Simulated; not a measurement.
Input

```
crystal:
  lattice:
    - [4.2517716747, 0.0, 0.0]
    - [0.0744521015, 4.2612758431, 0.0]
    - [0.2403235975, 0.2413778412, 5.7872561156]
  atoms:
    - { symbol: Li, position: [0.0239625101, 0.9761769151, 0.9991803447] }
    - { symbol: Li, position: [0.4452691335, 0.5530120479, 0.5002072276] }
    - { symbol: B, position: [0.9958835522, 0.4922169732, 0.7746925369] }
    - { symbol: B, position: [0.5095330144, 0.0023640938, 0.2253391278] }
    - { symbol: H, position: [0.0272071492, 0.4744855107, 0.9844351287] }
    - { symbol: H, position: [0.7231911397, 0.8474271936, 0.3122020946] }
    - { symbol: H, position: [0.0935444197, 0.7459829847, 0.6965895338] }
    - { symbol: H, position: [0.5417677994, 0.2789743099, 0.2623477387] }
    - { symbol: H, position: [0.7166084879, 0.4677671956, 0.7409544564] }
    - { symbol: H, position: [0.2540885016, 0.9089515216, 0.3038141334] }
    - { symbol: H, position: [0.1445937745, 0.2770256277, 0.6849816736] }
    - { symbol: H, position: [0.5243505178, 0.9756156261, 0.0152560039] }
basis:
  ecutwfc: 420
kpoints:
  mp_grid: { grid: [6, 6, 4] }
hamiltonian:
  xc: pbe
scf:
  occupations: { method: gaussian, width: 0.02 }
output:
  forces: true
  stress: true
  eigenvalues: true
  write_density: true
  write_potential: true
  elf: true
  volumetric_format: npy
relax:
  adjacent_minimum: "off"
  f_tol: 0.01
  max_steps: 80
  cell: { stress_tol: 0.05 }
```

Launched as:

```sh
dft run input.yaml --threads 1 --pin off --max-ram 2560MiB --backend cpu --events-out ev --progress --plain --runs-dir out
```

Below, planes, directions and counts refer to the conventional cell (a = 4.25 Å, b = 4.26 Å, c = 5.79 Å, α = 87.75°, β = 87.89°, γ = 89.24°).

The fields are those of the run's last geometry, not of the input's.

Space group P1; a structure generated by program, which may or may not match a known phase; changed on purpose from its base cell (the structure that the rattled cell fell into).

These are results of an electronic-structure code, DFT PBE, scalar-relativistic, plane waves, PAW, not measurements.

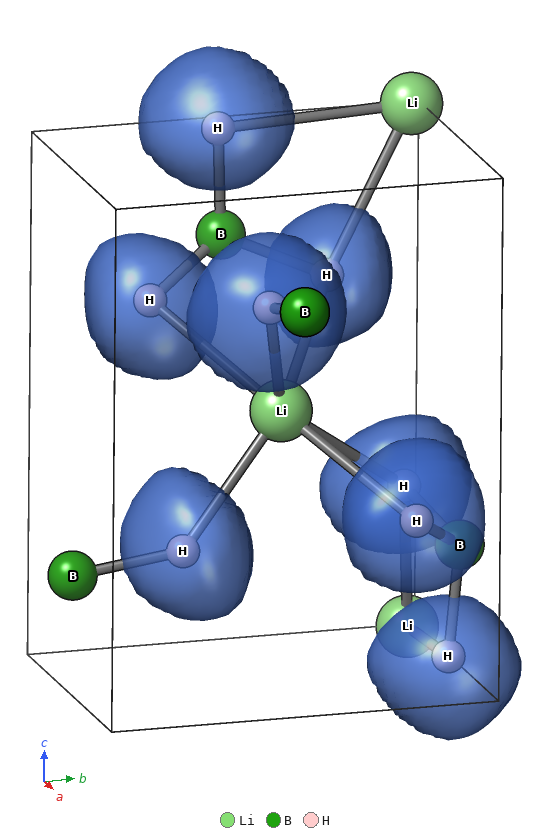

LiBH₄. Isosurface of the ELF at 0.85 (blue), seen slightly off an axis. Core shells and regions of very low density are left out. Sticks mark near contacts.

Core electrons are frozen (PAW), and the valence fields are smoothed inside the atomic spheres.

What do the ELF domains correspond to?

The surface consists of eight regions around hydrogen nuclei, counted in one cell of 12 atoms. Any copies at cell faces, edges or corners count once.

Values along the shortest contacts:
B–H (1.22 Å): the ELF climbs to about 1 towards the hydrogen, as it does in any bond to H: an ordinary covalent bond to hydrogen. Li–H (1.87 Å): the ELF climbs to about 1 towards the hydrogen.

The PBE cell relaxation behind this (12 atoms in its input) took 2.1 min of wall time on one thread of Arm Neoverse V1, with a peak memory of 0.43 GiB. The host was shared with other jobs. The program was a development build.
